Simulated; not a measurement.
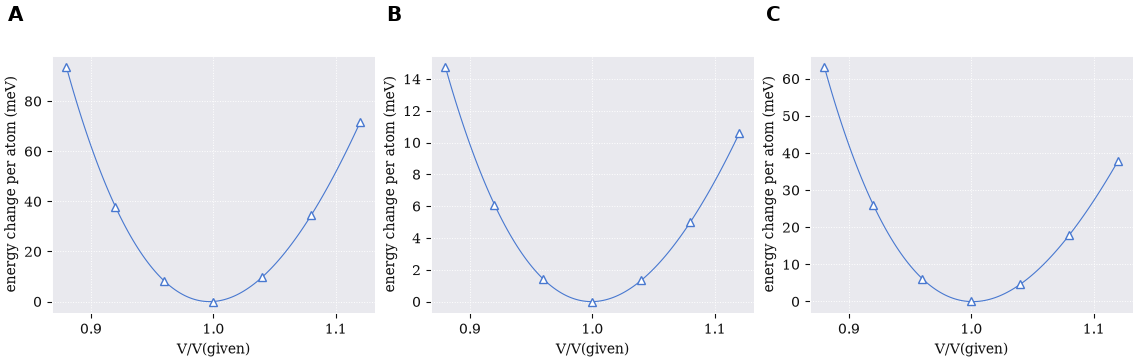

Each panel shows the energy change per atom against V/V(given) for one of these solids: Li, P6_3/mmc (No. 194), 20.0 Å³/atom; Sn, P6_3/mmc (No. 194), 30.8 Å³/atom; Ti, Fm-3m (No. 225), 17.8 Å³/atom.

Calculation: plane-wave DFT, scalar-relativistic PAW made under PBE with cores redone for the functional, no dispersion; the given relaxed cell is scaled uniformly, energy at zero smearing counts from the unscaled cell, pressure at the given Fermi-Dirac smearing is positive in compression. Level: BLYP, no spin polarisation.

Which panel belongs to which solid?

A is Ti (energy change per atom from 0.00 meV to 93.50 meV, V0 17.77 Å³/atom, B0 102 GPa); B is Li (energy change per atom from 0.00 meV to 14.73 meV, V0 20.03 Å³/atom, B0 13.7 GPa); C is Sn (energy change per atom from 0.00 meV to 63.08 meV, V0 30.82 Å³/atom, B0 34.9 GPa).

Cost: 21 timed runs behind this (BLYP equation of state) took 0.4 to 3 s of wall time each (median 0.61 s), on 2 threads of Intel Xeon 6975P-C (Granite Rapids). The hosts were shared with other jobs. The program was a development build.
